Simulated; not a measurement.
In (I4/mmm, No. 139): coordinates from a relaxation at fixed volume with DFT r2SCAN, scalar-relativistic, plane waves, PAW.

Space group I4/mmm (No. 139). a = 3.257 Å, b = 3.257 Å, c = 5.100 Å, α = 90.00°, β = 90.00°, γ = 90.00°
```json
{"atom": "In", "site": "2a", "symmetry": "4/mmm", "x": "0.0000", "y": "0.0000", "z": "0.0000"}
```

What will a map of the projected electrostatic potential along [100] show? Computed as the sum of neutral-atom potentials (tabulated electron scattering factors, B = 0.8 Å²) projected along the beam and smoothed by 0.25 Å; brighter is more positive. The display is stretched by a gamma of 0.6; percentages refer to the linear signal.

Answer. The columns repeat on a centred rectangular net of 3.26 × 5.10 Å (plane group c2mm). All columns are alike (In). The shortest distance between visible columns is 3.03 Å in projection. Along the beam the structure repeats every 3.26 Å (by the cell; the image doesn't show it).

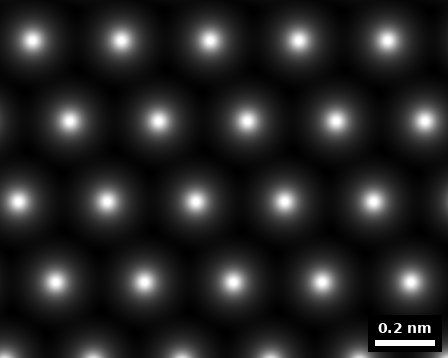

The simulated image.

What mean inner potential do neutral atoms give for this crystal?

Answer. About 18 V (the sum of the forward scattering factors over the cell volume; bonding usually lowers the true value).

Time and hardware: a run of the r2SCAN fixed-volume relaxation behind this took 27 s of wall time on 2 threads (processor not recorded). The program was a development build.
